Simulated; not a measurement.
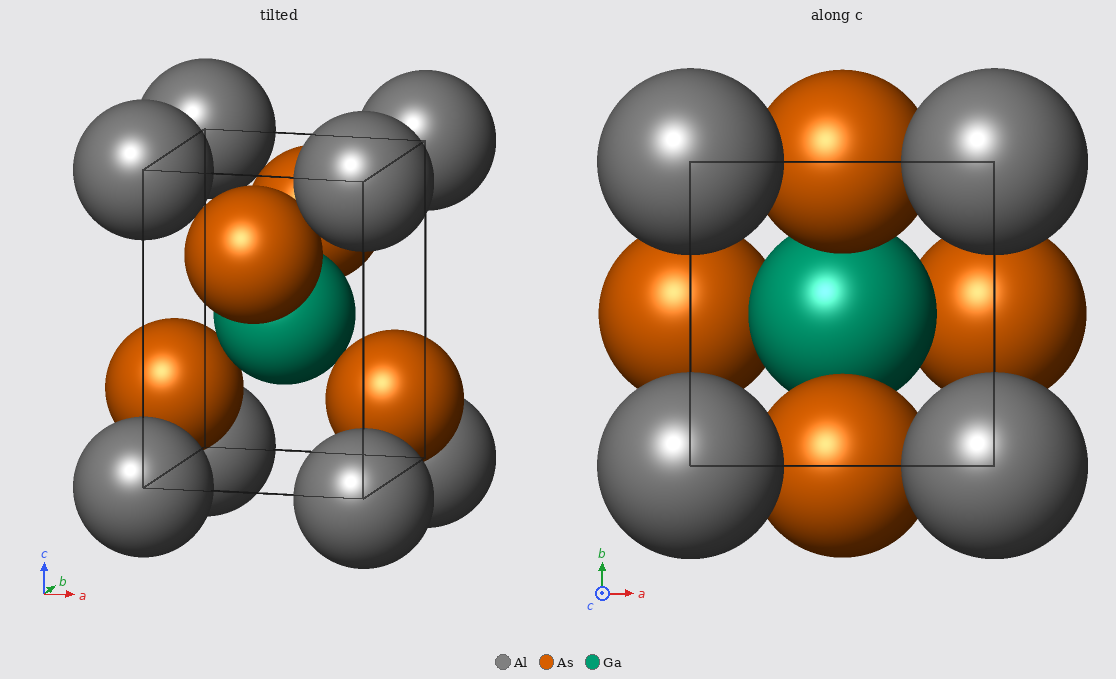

Drawn in the space-filling manner and seen slightly off an axis and along the c axis. One conventional unit cell is framed, with atoms on its boundary repeated.

AlGaAs₂, space group P-4m2 (No. 115), a = 3.933 Å, b = 3.933 Å, c = 5.546 Å, α = 90.00°, β = 90.00°, γ = 90.00°. The structure was taken from a structure type filled with these elements by a generator (whether the compound takes this form wasn't checked). The cell was then strained or its atoms displaced on purpose. It went into a calculation with the program.

This one geometry was computed with an electronic-structure code (DFT, plane waves, PAW) at three levels of theory: HSE06, PBE and r2SCAN. It was relaxed with r2SCAN and then strained.

Which level gives the highest pressure at this volume, and what does that say about its equilibrium volume?

Highest: PBE (7.6 GPa), which points to the largest equilibrium volume. Lowest, with the smallest volume: r2SCAN (5.3 GPa). Levels within 0.5 GPa of each other can't be told apart.

How does the band gap change with the level of theory?

PBE: a gap of 1.27 eV, indirect; r2SCAN: a gap of 1.68 eV, indirect; HSE06: a gap of 1.98 eV, indirect.

Collect the results in a table.

| level | cutoff (eV) | k-mesh of the run's cell | gap (eV) | pressure (GPa) |
| --- | --- | --- | --- | --- |
| HSE06 | 420 | 4×4×4 | 1.98 | 5.9 |
| PBE | 420 | 6×6×4 | 1.27 | 7.6 |
| r2SCAN | 500 | 6×6×4 | 1.68 | 5.3 |

Gaps are taken on the k-mesh, the band path or extra points of each run.

Wall time of the runs with 4 atoms in the input: PBE single point, 4.7 s; r2SCAN single point, 10 s; HSE06 single point, 84 s. They ran on 4 threads of Arm Neoverse N1. Launch command: `dft run input.yaml --threads 4 --pin off --max-ram 3686MiB --backend cpu --events-out ev --progress --plain --runs-dir out`. This isn't a like-for-like benchmark. The hosts were shared, so the times are rough. The program was a development build.
